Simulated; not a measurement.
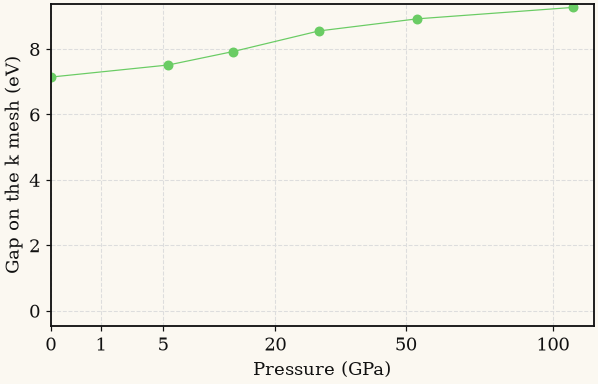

Smallest gap on the k mesh (the pressure axis goes as the square root).

System: fluorite-type CaF2, space group Fm-3m (No. 225), 3 atoms in the primitive cell; at the first point, cubic a = 5.511 Å, relaxed at zero pressure beforehand. The cell is squeezed uniformly and kept in this structure, whether or not it stays the stable one. Level of theory: PBE, all-electron LAPW, no spin polarisation, no spin-orbit coupling, 10×10×10 k mesh.

Question: How does the gap change along the series?

Answer: The gap grows from 7.14 eV at 0 GPa to 9.27 eV at 108 GPa.

| pressure | gap (eV) | V/V0 |
| --- | --- | --- |
| 0 GPa | 7.14 | 1.00 |
| 5 GPa | 7.51 | 0.94 |
| 13 GPa | 7.92 | 0.88 |
| 28 GPa | 8.55 | 0.80 |
| 53 GPa | 8.92 | 0.72 |
| 108 GPa | 9.27 | 0.62 |

LDA, GGA and most meta-GGA functionals understate gaps.

Run times: 6 timed runs behind this (inputs of 3 atoms) took 10 to 17 s of wall time each (median 11 s), on one thread of Intel Xeon Platinum 8375C (Ice Lake). The hosts were shared, so the times are rough. The program was a development build.
